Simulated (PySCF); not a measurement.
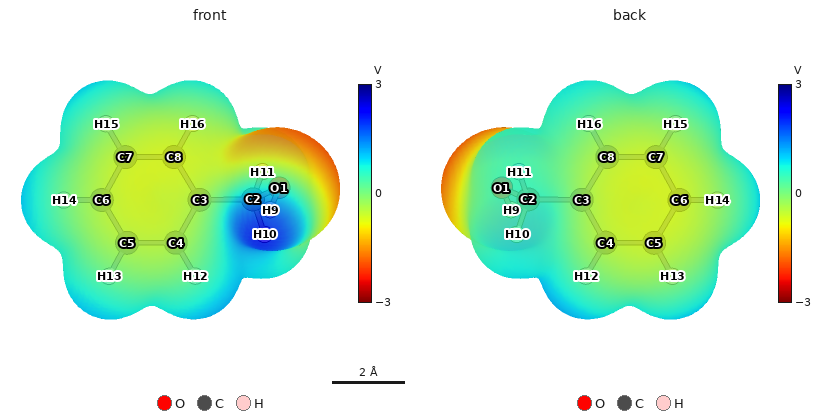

Figure. C$_{7}$H$_{8}$O (SMILES OCc1ccccc1). The electrostatic potential painted on the density surface at 0.002 e/bohr³, seen from the front and from behind; red is negative and blue positive.

Geometry: GFN2-xTB.

Level of theory: PBE0/pcSseg-1, SCF density, in a chloroform solvent model, non-relativistic in PySCF.

The calculation's input:

```
{"job": {"xc": "PBE0", "basis": "pcSseg-1", "solvent": "chloroform", "kind": "nmr", "pop": true}, "charge": 0, "multiplicity": 1}
O     -2.522793    -0.421856     1.200732
C     -2.064323     0.081580    -0.039240
C     -0.559937     0.051472    -0.139833
C      0.188994     1.188341     0.135477
C      1.571789     1.146021     0.091888
C      2.219379    -0.036557    -0.220938
C      1.479887    -1.176287    -0.489546
C      0.097991    -1.132674    -0.447834
H     -2.093538     0.071063     1.908868
H     -2.431267     1.107641    -0.191188
H     -2.513941    -0.566573    -0.795293
H     -0.313434     2.114766     0.378929
H      2.143920     2.037511     0.303474
H      3.298356    -0.069876    -0.255380
H      1.982009    -2.101117    -0.732823
H     -0.481210    -2.021104    -0.651971
```

Launched as:

```sh
OMP_NUM_THREADS=1 python ens_run.py task.json out
```

### Describe the electrostatic potential map.

The most negative region (about −1.9 V) lies over O1, the most positive (about +2.2 V) over H9. O1 is a likely acceptor of a hydrogen bond.

### How polar is the molecule by this calculation?

Its dipole moment is 1.90 D.

Cost: the PBE0/pcSseg-1 NMR shielding run behind this (16 atoms in its input) needed 19 s of wall time on one thread of AMD EPYC 9R45, with a peak memory of 0.91 GiB. The host was shared, so the time is rough.
